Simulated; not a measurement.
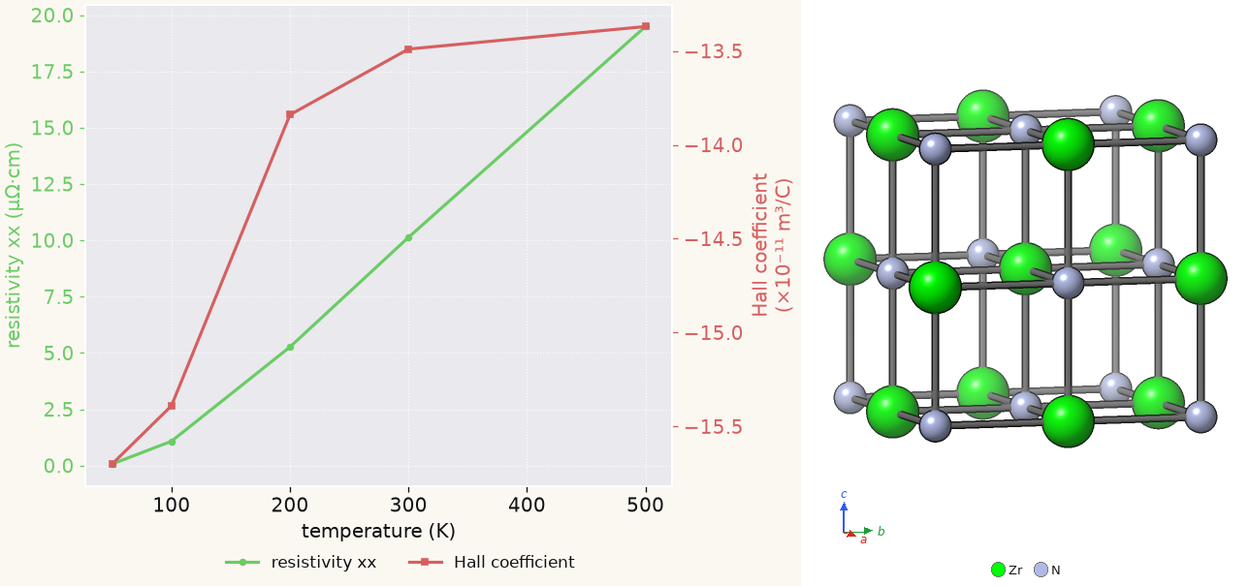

The picture above shows the resistivity xx and Hall coefficient against temperature for ZrN, space group Fm-3m (No. 225) (cell built by us, not taken from a database). The conventional cell is drawn beside the plot.

Starting cell:
```xyz
2
Lattice="0.0000 2.2971 2.2971 2.2971 0.0000 2.2971 2.2971 2.2971 0.0000" Properties=species:S:1:pos:R:3 pbc="T T T"
Zr    2.2971    2.2971    2.2971
N     0.0000    0.0000    0.0000
```

How it was computed, with an electronic-structure code: plane-wave density functional theory, PAW datasets, Methfessel-Paxton smearing 0.2 eV: resistivity and Hall coefficient from the Boltzmann equation with scattering by harmonic phonons alone, displaced supercell. Level: PBE, no spin polarisation.

PAW set soft_2; wave cutoff 420 eV; k mesh 12×12×12; supercell (2, 2, 2); fine mesh 24×24×24.

The resistivity zz equals the resistivity xx.

**What does the resistivity xx do across the range?**

It rises from 0.1 μΩ·cm at temperature 50 K to 19.5 μΩ·cm at 500 K.

**How does the Hall coefficient vary with temperature?**

It rises from −15.70 ×10⁻¹¹ m³/C at temperature 50 K to −13.37 ×10⁻¹¹ m³/C at 500 K.

Keep in mind: not converged in the fine mesh; small supercell, couplings not converged in it.

Time and hardware: the PBE phonon run behind this needed 42 s of wall time on 8 threads of Arm Neoverse V1, with a peak memory of 1.4 GiB. Launch command: `dft run input.yaml --threads 8 --pin off --max-ram 15360MiB --backend cpu --events-out ev --progress --plain --runs-dir out`. The host was shared, and the program was a development build.
